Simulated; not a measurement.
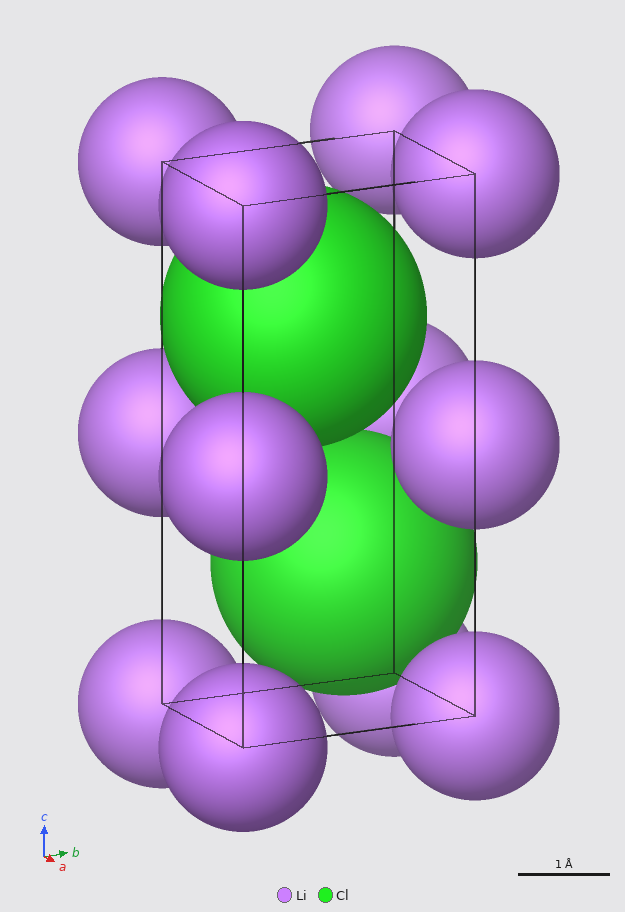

Crystal structure, space-filling style, seen slightly off an axis. The frame is the conventional unit cell; atoms at its boundary are shown with their periodic copies.

LiCl, nickel arsenide (NiAs) type, space group P6_3/mmc (No. 194), a = 3.575 Å, b = 3.575 Å, c = 6.024 Å, α = 90.00°, β = 90.00°, γ = 120.00°. The structure comes from a structure type filled with these elements by a generator (whether the compound takes this form wasn't checked). Earlier steps of the study may have refined or changed the cell and positions. It was run through an electronic-structure code as a DFT input.

This one geometry was computed with an electronic-structure code (DFT, plane waves, PAW) at six levels of theory: dielectric-dependent PBE0 (fraction 1/eps_inf of PBE), r2SCAN0, PBE0, HSE06, PBE and r2SCAN. It was relaxed beforehand with r2SCAN.

### How does the band gap change with the level of theory?

PBE: a gap of 6.35 eV, indirect, though the smallest direct gap is only 4 meV larger; r2SCAN: a gap of 7.25 eV, indirect, though the smallest direct gap is only 2 meV larger; HSE06: a gap of 7.75 eV, indirect, though the smallest direct gap is only 4 meV larger; PBE0: a gap of 8.47 eV, indirect, though the smallest direct gap is only 4 meV larger; r2SCAN0: a gap of 9.01 eV, indirect, though the smallest direct gap is only 2 meV larger; dielectric-dependent PBE0 (fraction 1/eps_inf of PBE): a gap of 9.20 eV, indirect, though the smallest direct gap is only 4 meV larger.

### Collect the results in a table.

| level | cutoff (eV) | k-mesh of the run's cell | gap (eV) | pressure (GPa) |
| --- | --- | --- | --- | --- |
| dielectric-dependent PBE0 (fraction 1/eps_inf of PBE) | 420 | 6×6×4 | 9.20 | -0.3 |
| r2SCAN0 | 500 | 6×6×4 | 9.01 | -0.4 |
| PBE0 | 420 | 6×6×4 | 8.47 | 0.0 |
| HSE06 | 420 | 6×6×4 | 7.75 | 0.1 |
| PBE | 420 | 12×12×4 | 6.35 | 0.8 |
| r2SCAN | 500 | 12×12×4 | 7.25 | 0.0 |

Gaps are taken on the k-mesh, the band path or extra points of each run.

Timing: 6 timed runs behind this (inputs of 4 atoms) took 8.2 s to 4 min of wall time each (median 2.9 min), on 2 threads of Intel Xeon at 2.5 GHz (Skylake/Cascade Lake). Among them: PBE band structure, 8.2 s; r2SCAN single point, 11 s; PBE0 single point, 2.8 min; HSE06 single point, 3 min; r2SCAN0 single point, 4 min. Launch command: `dft run input.yaml --threads 2 --pin off --max-ram 2211MiB --backend cpu --events-out ev --progress --plain --runs-dir out`. This isn't a like-for-like benchmark. The hosts were shared, so the times are rough. The program was a development build.
